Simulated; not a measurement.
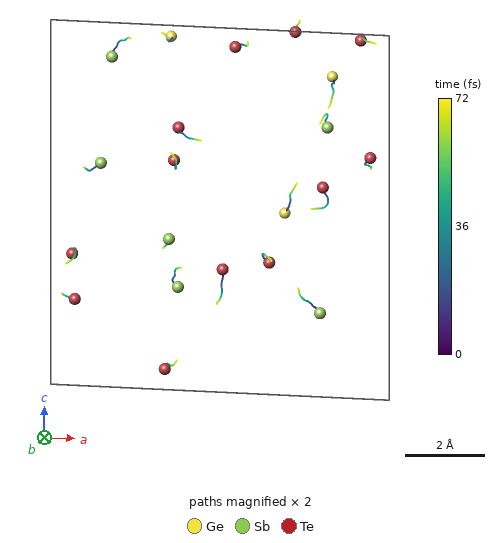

First-principles dynamics of an amorphous cell of composition GeSb$_{2}$Te$_{4}$ (21 atoms in the cell), 72 fs long. Lines trace each atom's path, coloured by time; spheres stand at the starting positions. The excursions are magnified 2 times. Seen along the b axis in the simulation cell.

Method: DFT PBE, scalar-relativistic, plane waves, PAW. Set-up: plane-wave cutoff 320 eV; k-point mesh 1 × 1 × 1; Fermi-Dirac smearing 0.19 eV; volume 1.04 times that of the reference cell; set temperature 2200 K; time step 3 fs.

### Describe the motion.

Root-mean-square distances from the starting positions over the second half, with the common drift of all atoms taken out: Sb 0.31 Å, Ge 0.23 Å, Te 0.23 Å. The run lasts only 72 fs, too short to tell vibration from diffusion. The mean temperature in the second half is 2671 K (standard deviation 287 K). The temperature is still climbing (1837 K in the second quarter, 2929 K in the last), so the run isn't equilibrated. The potential energy in the second half lies on average 28.7 meV per atom below the first frame. The mean pressure there is 4.8 GPa.

Limits of the set-up: the cutoff lies below the recommended one.

The run took 4.2 min on 2 threads of Intel(R) Xeon(R) Processor @ 2.50GHz (Skylake/Cascade Lake), on a shared host, peak memory 0.89 GiB.
